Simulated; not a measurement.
## ZnO: single-point calculation

ZnO (4 atoms in the cell), computed with DFT, r2SCAN, plane waves, PAW, no spin polarisation.

The structure was built on a prototype by a generator. The geometry comes from this level: r2SCAN. Figures and captions count atoms from 1; the log counts them from 0 in places.

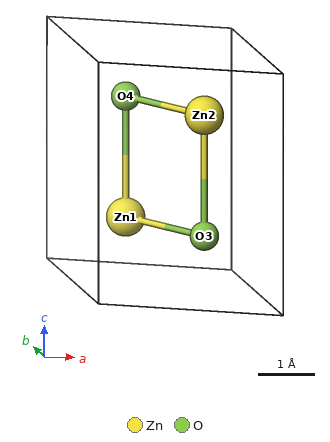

*The structure as given in the input (ball-and-stick view of the cell of the calculation, seen slightly off an axis; atoms are numbered from 1 in the order of the input).*

### Results in brief

| quantity | value |
| --- | --- |
| outcome | converged |
| space group (tolerance 0.01 Å) | P6₃/mmc (194) |
| electrons treated | 36 |
| free energy | −7789.6166 eV |
| Fermi energy | 7.427 eV |
| gap on the k-point mesh | 1.49 eV |
| pressure | 0.02 GPa |
| largest force (length of the vector) | under 0.001 eV/Å |
| hardware | 2 threads of Arm Neoverse V1, 24 GiB of memory available, shared host |
| wall time | 6.9 s (CPU time 14 s) |
| peak memory | 0.46 GiB |

### The input
```yaml
crystal:
  lattice:
    - [3.4165334496, 0.0, 0.0]
    - [-1.7082667248, 2.9588047602, 0.0]
    - [0.0, 0.0, 4.4775677032]
  atoms:
    - { symbol: Zn, position: [0.3333333333, 0.6666666667, 0.25] }
    - { symbol: Zn, position: [0.6666666667, 0.3333333333, 0.75] }
    - { symbol: O, position: [0.6666666667, 0.3333333333, 0.25] }
    - { symbol: O, position: [0.3333333333, 0.6666666667, 0.75] }
kpoints:
  mp_grid: { grid: [12, 12, 6] }
  band_path:
    path:
      - [0.0, 0.0, 0.0]
      - [0.5, 0.0, 0.0]
      - [0.3333333333, 0.3333333333, 0.0]
      - [0.0, 0.0, 0.5]
      - [0.5, 0.0, 0.5]
      - [0.3333333333, 0.3333333333, 0.5]
    npoints: 1
hamiltonian:
  xc: r2scan
scf:
  occupations: { method: fixed }
  n_extra_bands: 5
output:
  forces: true
  stress: true
  eigenvalues: true
```

Command:
```bash
dft run input.yaml --threads 2 --pin off --max-ram 2764MiB --backend cpu --events-out ev --progress --plain --runs-dir out
```

### Log
```
scf.n_extra_bands = 5 over 18 filled bands (N_el = 36.0): the run solves 23 bands
Engine: dft, aarch64-unknown-linux-gnu
Pseudopotentials: kind: paw
Pseudopotential: Zn, paw, valence charge 12, recommended cutoff 500 eV (meta_gga), Zn.paw
Pseudopotential: O, paw, valence charge 6, recommended cutoff 500 eV (meta_gga), O.paw
Functional definition: r2SCAN
  parameter k0 = 0.174
  parameter k1 = 0.065
  parameter a1 = 4.9479
  exchange = r2scan_x(k0 = k0, k1 = k1, a1 = a1)
  correlation = r2scan_c
Crystal: 4 atoms, lattice volume = 45.263 Å³
Basis set: ecut = 500 eV, 1181 PW (Γ), exchange–correlation on 100×100×144 points (64 copies of the dense FFT grid, shifted against one another)
Bands: 23, of which v1, the nominal top of the filled ones, is band 18 counted from 1 (17 counted from 0)
Symmetry: 24 space group operations
Space group: P63/mmc (ITA 194), of the structure as read, at distance tolerance 3.6e-5 Å
k-points: 76 of 864
Non-local potential: Zn, projectors of the file, l = 0: 2, l = 1: 2, l = 2: 3, l = 3: 1
Non-local potential: O, projectors of the file, l = 0: 2, l = 1: 2, l = 2: 1
PAW form: soft (Blöchl's): semilocal exchange-correlation on the pseudo side does not see the compensation charge
PAW frozen core: Zn, regenerated for the run's functional (the file was generated under x = pbe(κ = 0.804, μ = 0.2195149727645171), c = pbe(β = 0.06672455060314922))
PAW frozen core: O, regenerated for the run's functional (the file was generated under x = pbe(κ = 0.804, μ = 0.2195149727645171), c = pbe(β = 0.06672455060314922))
PAW one-centre angular grid: Zn, 590 points (default); XC on 261 of its mesh's 2673 points in the sphere
PAW one-centre angular grid: O, 302 points (default); XC on 160 Gauss nodes
Initial density: superposition of atomic densities (neutral atoms: chi_scale 0, normalization atom), corrected by the library's trained network
Initial wavefunctions: pseudopotential atomic-orbital guess
Functional: x = r2scan, c = r2scan; τ floored in thin density (d = 2e-4 eV/Å³)
SCF iter   1: F=—  HF=-7789.599437 eV  |F-HF|=—  |Δ(HF+E_count)|=         —  Δρ=2.20e-2  dr2=1.07e-1  dr2_τ=9.93e-2  ethr=1.77e-3  ⟨swp⟩=5.0  Hψ=6845  notcnv=0  defer=205
preconditioner: auto → Resta (q_TF=auto, 2.626 Å⁻¹)  ε∞=6.1  [insulator: Δε(μ)=1.610 eV  Ē_g=14.651 eV  n_scr=20 (ndim 8)  ℏωp=33.1 eV  f_vac=0.059  ε∞_Penn≈6.1]
SCF iter   2: F=—  HF=-7789.620699 eV  |F-HF|=—  |Δ(HF+E_count)|=   2.13e-2  Δρ=5.58e-3  dr2=1.12e-2  dr2_τ=7.72e-4  ethr=2.97e-4  ⟨swp⟩=2.0  Hψ=3737  notcnv=0  defer=220
SCF iter   3: F=—  HF=-7789.617899 eV  |F-HF|=—  |Δ(HF+E_count)|=   2.80e-3  Δρ=5.14e-3  dr2=6.01e-3  dr2_τ=2.51e-4  ethr=3.11e-5  ⟨swp⟩=2.0  Hψ=3016  notcnv=0  defer=227
SCF iter   4: F=—  HF=-7789.616512 eV  |F-HF|=—  |Δ(HF+E_count)|=   1.39e-3  Δρ=6.17e-4  dr2=1.42e-4  dr2_τ=3.18e-5  ethr=1.67e-5  ⟨swp⟩=2.6  Hψ=2830  notcnv=0  defer=227
SCF iter   5: F=—  HF=-7789.616592 eV  |F-HF|=—  |Δ(HF+E_count)|=   7.96e-5  Δρ=3.24e-4  dr2=3.03e-5  dr2_τ=2.20e-6  ethr=3.94e-7  ⟨swp⟩=2.5  Hψ=3001  notcnv=0  defer=123
SCF iter   6: F=—  HF=-7789.616619 eV  |F-HF|=—  |Δ(HF+E_count)|=   2.71e-5  Δρ=5.17e-5  dr2=1.63e-6  dr2_τ=2.31e-8  ethr=8.41e-8  ⟨swp⟩=2.0  Hψ=2681  notcnv=0  defer=76
SCF iter   7: F=—  HF=-7789.616620 eV  |F-HF|=—  |Δ(HF+E_count)|=   5.30e-7  Δρ=1.80e-5  dr2=1.52e-7  dr2_τ=6.20e-9  ethr=4.52e-9  ⟨swp⟩=2.3  Hψ=2868  notcnv=0  defer=76
SCF iter   8: F=-7789.616620 eV  HF=-7789.616620 eV  |F-HF|=4.16e-8  |Δ(HF+E_count)|=   2.52e-8  Δρ=1.16e-5  dr2=5.55e-8  dr2_τ=4.34e-9  ethr=2.78e-10  ⟨swp⟩=8.4  Hψ=8864  notcnv=0
SCF 1 converged in 8 iterations: F = -7789.616620 eV  dr2 = 5.55e-8
  greatest PAW one-centre occupation: 0.991 electrons in one spin orbital (limit 2), on the Zn atom at site 1 (counted from 0), in its partial waves of l = 2
```

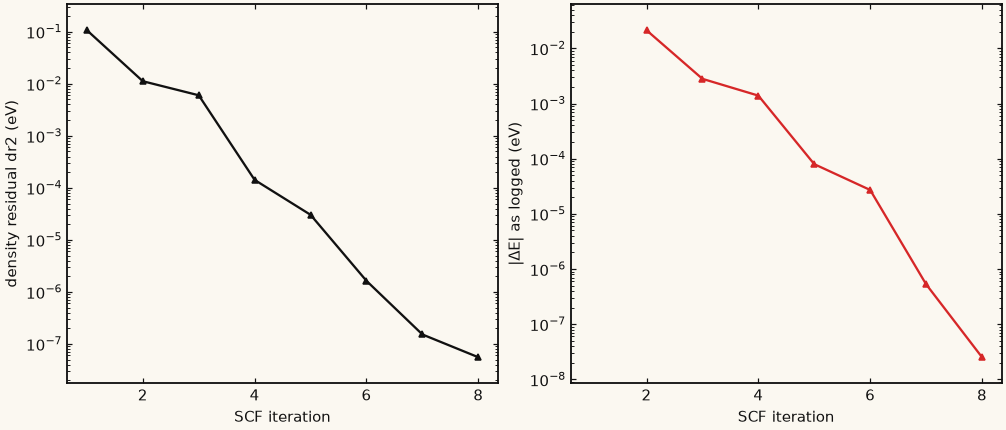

*Convergence of the self-consistent field: density residual dr2 and size of the energy change against the SCF iteration.*

The residual falls at every step.

```
NSCF: frozen V_eff on 6 k-points
SCF converged after 8 iterations
Free energy (F): -7789.616620 eV
Harris-Foulkes:  -7789.616620 eV  (|F-HF|=4.16e-8)
Internal energy: -7789.616620 eV  (E = F + TS)
E sigma→0 (E₀):  -7789.616620 eV
Fermi energy:    7.427102 eV
--- Per-component energies (eV) ---
  E_band       = 70.194364
  E_kinetic    = 613.505509
  E_local      = -3920.465786  (includes V_loc(G=0)·N_el)
  E_nonlocal   = 1344.126700
  E_hartree    = 1621.208069
  E_xc         = -392.810435
  E_vxc        = -315.674467  (∫ρ·V_xc dr)
  E_paw        = -4030.844946  (= ΣΔE_a)
  E_vpaw       = -912.711272  (= ΣTr[D̂ρ^β])
  E_aug_tail   = 0.001785  (compensation charges beyond the density's cutoff)
  E_vtau       = 19.004607  (kinetic-family band-sum trace: ∫τ·v_τ [+ j·A + Jᵃ·Aᵃ] dr)
  E_ewald      = -3023.908396
  E_core_change = -0.429119  (= ΣΔE_core)
  E_smearing   = -0.000000  (= −TS)
  E_closure    = -0.000000  (closes the sum)
  Σ components = -7789.616620   (vs F -7789.616620, Δ=0.00e0)
--- Forces (eV/Å), atoms counted from 1 ---
  atom   1  Zn    -0.00000000    -0.00000000     0.00000000
  atom   2  Zn    -0.00000000     0.00000000     0.00000000
  atom   3  O      0.00000000    -0.00000000     0.00000000
  atom   4  O     -0.00000000     0.00000000     0.00000000
  max |Σ_I F_I| component: 6.48e-17 eV/Å
--- Stress (GPa, compression-positive) ---
        0.022964      -0.000000       0.000000
        0.000000       0.022964       0.000000
        0.000000       0.000000       0.004213
  P = ⅓ Tr σ = 0.0167 GPa (0.167 kbar)
--- Band table (eV; the first three rows and the last of 76) ---
  k-point 0: bands = ["-11.6633", "-10.5067", "1.5435", "1.5435", "1.6621", "1.6621", "2.3938", "2.7865", "2.7865", "2.9159", "3.1738", "3.1738", "3.5556", "6.4566", "6.6505", "6.6505", "7.3975", "7.3975", "8.9149", "13.0929", "18.1408", "19.6992", "19.6992"]
  k-point 1: bands = ["-11.5850", "-10.5811", "1.5305", "1.5305", "1.6276", "1.6276", "2.0850", "2.7208", "2.8376", "2.8376", "3.1675", "3.1675", "4.0079", "6.1165", "6.7156", "6.7156", "7.3649", "7.3649", "9.6228", "13.1646", "18.1000", "19.6393", "19.6393"]
  k-point 2: bands = ["-11.3707", "-10.7886", "1.5095", "1.5095", "1.5602", "1.5602", "1.8074", "2.2746", "2.9515", "2.9515", "3.1364", "3.1364", "4.6839", "5.6428", "6.8841", "6.8841", "7.2618", "7.2618", "10.9892", "13.0677", "18.4332", "19.6111", "19.6111"]
  k-point 75: bands = ["-10.6765", "-10.6765", "1.2976", "1.2976", "2.0913", "2.0913", "2.3284", "2.3284", "2.8467", "2.8467", "3.3660", "3.3660", "3.9609", "3.9609", "4.2398", "4.2398", "7.4271", "7.4271", "16.3810", "16.3810", "16.4608", "16.4608", "17.3184"]
```

### File bands.tsv
```
# k_distance	band_0	band_1	band_2	band_3	band_4	band_5	band_6	band_7	band_8	band_9	band_10	band_11	band_12	band_13	band_14	band_15	band_16	band_17	band_18	band_19	band_20	band_21	band_22
# fermi_ev = 7.427102
# lock_threshold_ev = 1e-6
# [0, 0, 0] at k_distance = 0.000000
# [0.5, 0, 0] at k_distance = 1.061778
# [0.3333333333, 0.3333333333, 0] at k_distance = 1.674795
# [0, 0, 0.5] at k_distance = 3.087398
# [0.5, 0, 0.5] at k_distance = 4.149175
# [0.3333333333, 0.3333333333, 0.5] at k_distance = 4.762193
# levels_relative_to = fermi_ev
# free_energy_ev = -7789.616620
# largest_residual_norms_ev = 6.454e-4 4.251e-4 1.241e-3 1.610e-3 4.920e-4 4.938e-4 7.203e-4 1.859e-3 1.985e-3 7.023e-4 7.882e-4 8.947e-4 2.913e-4 7.700e-4 9.394e-4 1.584e-3 1.302e-3 2.044e-3 8.219e-4 1.011e-3 1.366e-3 1.194e-3 1.914e-3
0.000000	-19.090373	-17.933798	-5.883646	-5.883646	-5.765043	-5.765043	-5.033301	-4.640637	-4.640637	-4.511247	-4.253258	-4.253258	-3.871518	-0.970542	-0.776577	-0.776577	-0.029587	-0.029587	1.487803	5.665814	10.713688	12.272056	12.272056
1.061778	-18.386934	-18.012991	-5.997317	-5.270306	-5.233335	-5.186765	-5.133553	-4.859240	-4.778780	-4.464925	-4.179976	-4.177891	-3.262769	-3.180369	-2.656511	-2.532985	-1.515328	-1.318676	6.604347	7.047591	8.685826	10.156644	12.548667
1.674795	-18.161456	-18.161456	-5.329834	-5.329834	-5.148572	-5.148572	-5.014479	-4.932317	-4.595658	-4.554279	-4.166004	-4.092938	-4.092938	-3.082340	-3.082340	-2.424217	-1.964602	-1.964602	8.224544	8.224544	8.383068	10.635554	12.904485
3.087398	-18.505190	-18.505190	-5.913022	-5.913022	-5.913022	-5.913022	-5.538367	-5.538367	-4.363841	-4.363841	-4.363841	-4.363841	-2.211746	-2.211746	-0.337668	-0.337668	-0.337668	-0.337668	4.868165	4.868165	12.424341	12.424341	12.427083
4.149175	-18.147243	-18.147243	-6.314663	-6.314663	-5.435612	-5.435612	-5.184555	-5.184555	-4.402297	-4.402297	-4.280780	-4.280780	-3.544057	-3.544057	-1.879729	-1.879729	-0.344735	-0.344735	6.745293	6.745293	9.607849	9.607849	11.963827
4.762193	-18.103642	-18.103642	-6.129522	-6.129522	-5.335771	-5.335771	-5.098733	-5.098733	-4.580394	-4.580394	-4.061125	-4.061125	-3.466207	-3.466207	-3.187263	-3.187263	0.000000	0.000000	8.953858	8.953858	9.033666	9.033666	9.891316
```

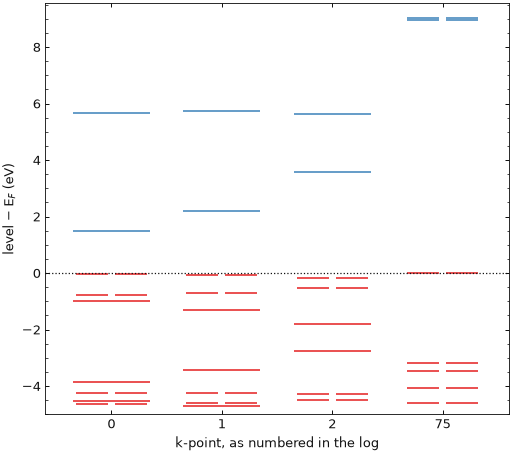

*Kohn–Sham levels near the Fermi level (dotted) at the few k-points that the log prints; levels within 0.02 eV of each other stand side by side.*

Among these points the highest filled and lowest empty levels are 1.49 eV apart, which is the gap on the mesh.
